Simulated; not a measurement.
# Geometry relaxation of SiC (part 3 of 3)

Continued. System: SiC (P4/nmm, 4 atoms in the cell). Method: DFT, r2SCAN, plane waves, PAW, spin-polarised; cutoff 500 eV, 14×14×10 k-mesh, Gaussian smearing of 0.1 eV, collinear spins. The structure was made by swapping elements on the sites of another compound; it need not be a known phase. Some settings of this run were made unusual or wrong on purpose.

Geometry of the input (Å; fractional positions):
```
3.2425  0.0000  0.0000
0.0000  3.2425  0.0000
0.0000  0.0000  4.4205
Si 0.0000  0.5000  0.2615
Si 0.5000  0.0000  0.7385
C  0.0000  0.0000  0.0000
C  0.5000  0.5000  0.0000
```

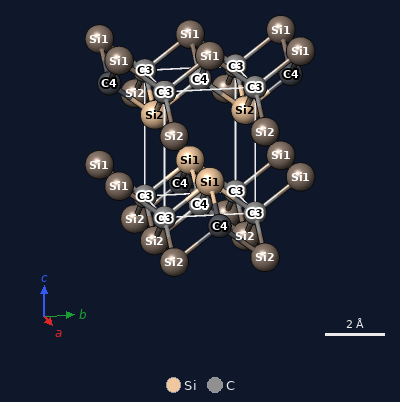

Fig. 1: The geometry at step 4 of the log (ball-and-stick view of the cell of the calculation, seen slightly off an axis; neighbours outside the cell are drawn fainter; atoms are numbered from 1 in the order of the input).

Output, continued
```
  k-point 215 ↓: bands = ["-2.9708", "-2.9708", "-0.7834", "-0.7834", "3.5273", "3.5273", "6.4404", "6.4404", "13.6502", "13.6502", "14.5119", "14.5119", "17.7633"]
--- Relaxed structure (5 steps of the walk, 5 accepted, 1 SCFs on fresh bases) ---
  F+E_penalty+E_count = -1775.68393045 eV   max|allowed force component| = 1.450e-3 eV/Å   (the final SCF, on the basis selected at the relaxed cell)
  cell:  # Å, volume = 45.4946 Å³
    - [3.19562225987798, -8.684562256752813e-34, 0.0]
    - [-8.684562256752813e-34, 3.19562225987798, 0.0]
    - [0.0, 0.0, 4.455016133885999]
  atoms:
    - { symbol: Si, position: [-3.062615335023105e-35, 0.5, 0.2679258335855958] }
    - { symbol: Si, position: [0.5, -1.4501019578729914e-38, 0.7320741664144041] }
    - { symbol: C, position: [3.433841436238026e-35, 4.3503058736123645e-38, 1.9621427046016587e-19] }
    - { symbol: C, position: [0.5, 0.5, 1.9621427046016618e-19] }
```

Trajectory as extended XYZ (Å, eV, eV/Å), 6 frames, from step=1 to step=6
```
4
Lattice="3.2425 0.0000 0.0000 0.0000 3.2425 0.0000 0.0000 0.0000 4.4205" Properties=species:S:1:pos:R:3:forces:R:3 step=1 energy=-1775.66482 pressure_GPa=-0.16
Si    0.0000    1.6213    1.1559    0.0000   0.0000   0.2495
Si    1.6213    0.0000    3.2646    0.0000   0.0000  -0.2495
C     0.0000    0.0000    0.0000    0.0000   0.0000   0.0000
C     1.6213    1.6213    0.0000    0.0000   0.0000   0.0000
4
Lattice="3.2161 0.0000 0.0000 0.0000 3.2161 0.0000 0.0000 0.0000 4.4795" Properties=species:S:1:pos:R:3:forces:R:3 step=2 energy=-1775.67783 pressure_GPa=-0.38
Si    0.0000    1.6080    1.1760    0.0000   0.0000   0.2090
Si    1.6080    0.0000    3.3035    0.0000   0.0000  -0.2090
C     0.0000    0.0000    0.0000    0.0000   0.0000   0.0000
C     1.6080    1.6080    0.0000    0.0000   0.0000   0.0000
4
Lattice="3.1862 0.0000 0.0000 0.0000 3.1862 0.0000 0.0000 0.0000 4.4615" Properties=species:S:1:pos:R:3:forces:R:3 step=3 energy=-1775.68341 pressure_GPa=0.21
Si    0.0000    1.5931    1.1999    0.0000   0.0000  -0.0215
Si    1.5931    0.0000    3.2615    0.0000   0.0000   0.0215
C     0.0000    0.0000    0.0000    0.0000   0.0000   0.0000
C     1.5931    1.5931    0.0000    0.0000   0.0000   0.0000
4
Lattice="3.1950 0.0000 0.0000 0.0000 3.1950 0.0000 0.0000 0.0000 4.4530" Properties=species:S:1:pos:R:3:forces:R:3 step=4 energy=-1775.68404 pressure_GPa=0.04
Si    0.0000    1.5975    1.1940    0.0000   0.0000  -0.0039
Si    1.5975    0.0000    3.2590    0.0000   0.0000   0.0039
C     0.0000    0.0000    0.0000    0.0000   0.0000   0.0000
C     1.5975    1.5975    0.0000    0.0000   0.0000   0.0000
4
Lattice="3.1956 0.0000 0.0000 0.0000 3.1956 0.0000 0.0000 0.0000 4.4550" Properties=species:S:1:pos:R:3:forces:R:3 step=5 energy=-1775.68404 pressure_GPa=0.00
Si    0.0000    1.5978    1.1936    0.0000   0.0000   0.0014
Si    1.5978    0.0000    3.2614    0.0000   0.0000  -0.0014
C     0.0000    0.0000    0.0000    0.0000   0.0000   0.0000
C     1.5978    1.5978    0.0000    0.0000   0.0000   0.0000
4
Lattice="3.1956 0.0000 0.0000 0.0000 3.1956 0.0000 0.0000 0.0000 4.4550" Properties=species:S:1:pos:R:3:forces:R:3 step=6 energy=-1775.68393 pressure_GPa=0.00
Si    0.0000    1.5978    1.1936    0.0000   0.0000   0.0014
Si    1.5978    0.0000    3.2614    0.0000   0.0000  -0.0014
C     0.0000    0.0000    0.0000    0.0000   0.0000   0.0000
C     1.5978    1.5978    0.0000    0.0000   0.0000   0.0000
```

What the run reported

| quantity | value |
| --- | --- |
| outcome | converged |
| space group (tolerance 0.01 Å) | P4/nmm (129) |
| electrons treated | 16 |
| free energy | −1775.6839 eV |
| Fermi energy | 9.263 eV |
| gap on the k-point mesh | none (metallic) |
| net moment of the cell | 0.00 μB |
| integrated absolute moment | 0.00 μB |
| pressure | 0.00 GPa |
| final volume | 45.49 Å³ |
| largest force (length of the vector) at the end | 0.001 eV/Å |
| final cell | a = 3.196 Å, b = 3.196 Å, c = 4.455 Å, α = 90.00°, β = 90.00°, γ = 90.00° |
| hardware | 1 thread of Arm Neoverse V2, 24 GiB of memory available, shared host |
| wall time | 4 min |
| peak memory | 0.63 GiB |

A setting was made wrong on purpose: a spin that needn't suit the system (`magnetization`). The run converged; whether the setting changed the result can't be told without a sound run beside it. The program warns: starting moments were lost or changed.
